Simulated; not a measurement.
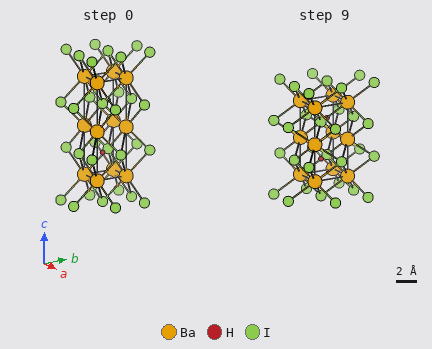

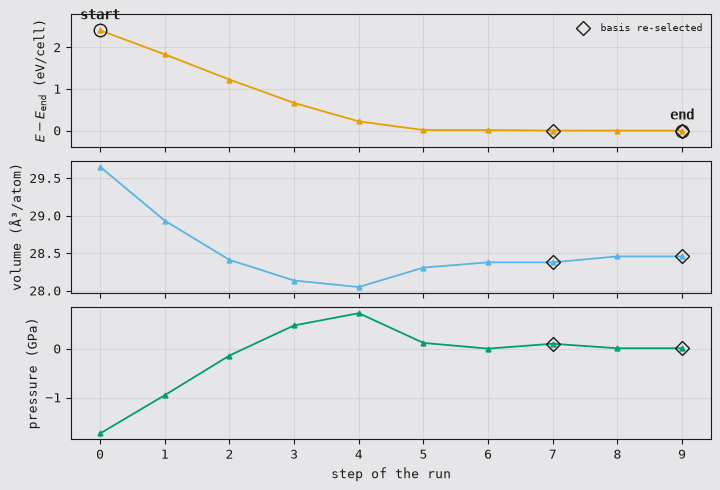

First and last geometry of a relaxation of crystalline BaHI (built on the NaBeAs-194 type type), with the history of the run. The picture is a ball-and-stick view of the cell of the calculation, seen slightly off an axis.

Level of theory: DFT, PBEsol, plane waves, PAW. Set-up: plane-wave cutoff 420 eV; k-point mesh 6 × 6 × 2; occupations fermi dirac; smearing width 0.03 eV; no spin polarisation; cell and atoms relaxed; force threshold 0.01 eV/Å; at most 120 steps.

**Read the history and describe the run.**

It converged. No atom moves by more than 0.005 Å relative to the cell. Cell: a = b 4.459 → 5.035 Å (+12.9 %), c 10.330 → 7.778 Å (−24.7 %). Volume −4.0 %. Some distances before and after: Ba–I 3.647 → 3.497 Å. Among the angles between lasting bonds that change: Ba–I–Ba 90.2° → 67.6°, I–Ba–I 104.6° → 87.9°, Ba–I–Ba 75.4° → 92.1°. The space group stays P6_3/mmc (No. 194). Over 7 accepted moves (9 points after the start) the energy falls by 2.408 eV per cell of the calculation. All forces vanish by symmetry, so only the cell relaxes. Pressure: −1.73 GPa at the start and 0.01 GPa at the end. The SCF was repeated twice at an unchanged geometry on a basis and grid sized afresh for the cell, which shifted the energy by 11.1 meV per cell of the calculation at most.

Time and hardware: the PBEsol relaxation behind this (6 atoms in its input) took 28 s of wall time on 2 threads of Arm Neoverse V1, with a peak memory of 0.47 GiB. Command: `dft run input.yaml --threads 2 --pin off --max-ram 2211MiB --backend cpu --events-out ev --progress --plain --runs-dir out`. The host was shared with other jobs. The program was a development build.
